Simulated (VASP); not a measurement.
BeS

```cif
data_structure
_symmetry_space_group_name_H-M 'P 1'
_symmetry_Int_Tables_number 1
_cell_length_a 4.7736
_cell_length_b 4.7736
_cell_length_c 4.7736
_cell_angle_alpha 90.000
_cell_angle_beta 90.000
_cell_angle_gamma 90.000
_cell_volume 108.78
loop_
_atom_site_label
_atom_site_type_symbol
_atom_site_fract_x
_atom_site_fract_y
_atom_site_fract_z
_atom_site_occupancy
Be1 Be 0.00000 0.00000 0.00000 1
Be2 Be 0.50000 0.50000 0.00000 1
Be3 Be 0.50000 0.00000 0.50000 1
Be4 Be 0.00000 0.50000 0.50000 1
S1 S 0.50000 0.00000 0.00000 1
S2 S 0.00000 0.50000 0.00000 1
S3 S 0.00000 0.00000 0.50000 1
S4 S 0.50000 0.50000 0.50000 1
```

Space group Fm-3m; started from the rocksalt prototype, which need not be the ambient phase; changed on purpose from its base cell (hydrostatic strain +3.0%); computed pressure about −8 GPa in this cell.

These are results of DFT, PBE, plane waves, PAW in VASP 6.6.1, not measurements.

Core electrons are frozen (PAW), and the valence fields are smoothed inside the atomic spheres.

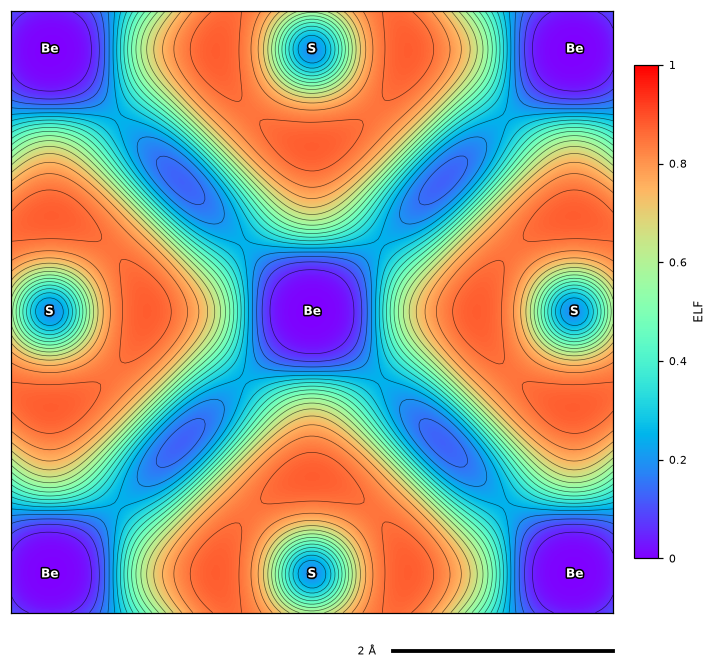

Figure 1. Electron localisation function on the (001) plane of the conventional cell.

### Interpret the plot.

The plane passes through Be and S nuclei. Be–S (2.39 Å): the ELF peaks at about 0.90 in the valence shell of S, 0.9 Å from its nucleus, and is about 0.80 at the midpoint.

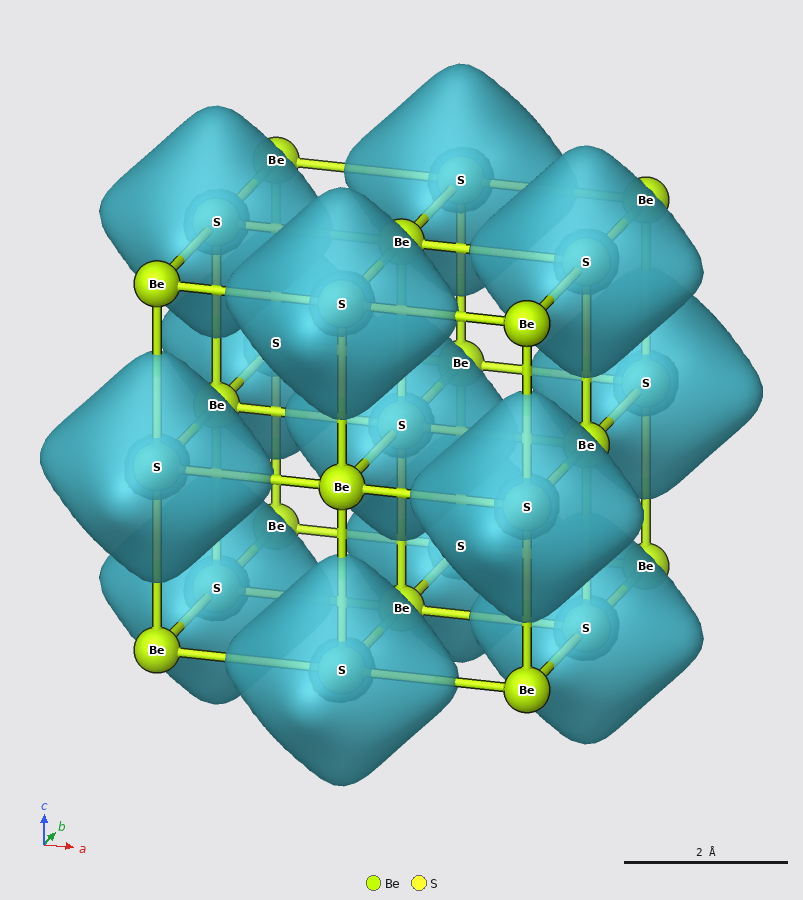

Figure 2. Isosurface of the ELF at 0.65 (cyan), seen slightly off an axis. Core shells and regions of very low density are left out. Sticks mark near contacts.

### What do the ELF domains correspond to?

The surface consists of four regions wrapped around S (the valence shell of each), counted in one cell of 8 atoms. Regions shared between cells count once.

### Does the calculation make it a metal, or give it a gap?

It is gapped, with a Kohn–Sham gap of 0.92 eV at the computed k-points, an upper bound to the gap of this method.

Timing: the PBE single point behind this (2 atoms in its input) took 12 s on one MPI rank of Intel Xeon Platinum 8488C. The command was `mpirun -np 1 vasp_std`. The host was shared with other jobs.
